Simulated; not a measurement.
Structure (in its standard cell), the end point of a relaxation with DFT, LDA (PW92), plane waves (420 eV) with PAW, scalar-relativistic; the starting structure was generated, so it need not be a known form of this composition:

```yaml
crystal:
  lattice:
    - [2.66565, 0.00000, 0.00000]
    - [-1.33282, 2.30852, 0.00000]
    - [0.00000, 0.00000, 4.49643]
  atoms:
    - { symbol: Si, position: [0.33333, 0.66667, 0.25000] }
    - { symbol: Si, position: [0.66667, 0.33333, 0.75000] }
```

### What does the kinematic electron diffraction pattern along [001] look like at 200 kV (B = 0.5 Å²)?

The spots form a hexagonal net with both shortest vectors at d = 2.31 Å, 60.0° apart. They are 1 -1 0 and 1 0 0. The pattern has symmetry 6mm. No reflection of this zone is absent.

Strongest reflections with d > 0.80 Å, one of each family (|F|² from tabulated Gaussian fits of the electron scattering factors, times a small damping for the curvature of the Ewald sphere):

| hkl | d (Å) | I (strongest = 100) |
| --- | --- | --- |
| 1 0 0 | 2.309 | 100 |
| 2 -1 0 | 1.333 | 81 |
| 2 0 0 | 1.154 | 13 |
| 3 -1 0 | 0.873 | 5 |

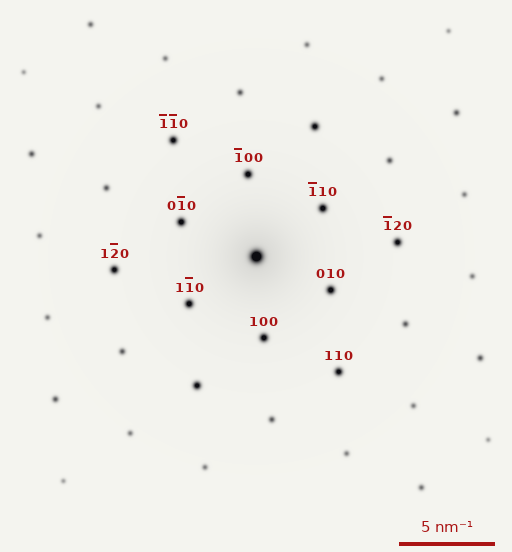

Calculated pattern, seen from the source side with [001] pointing towards the source.

Timing: the run behind this (2 atoms in its input) took 5.4 s of wall time on 2 threads (processor not recorded). The program was a development build.
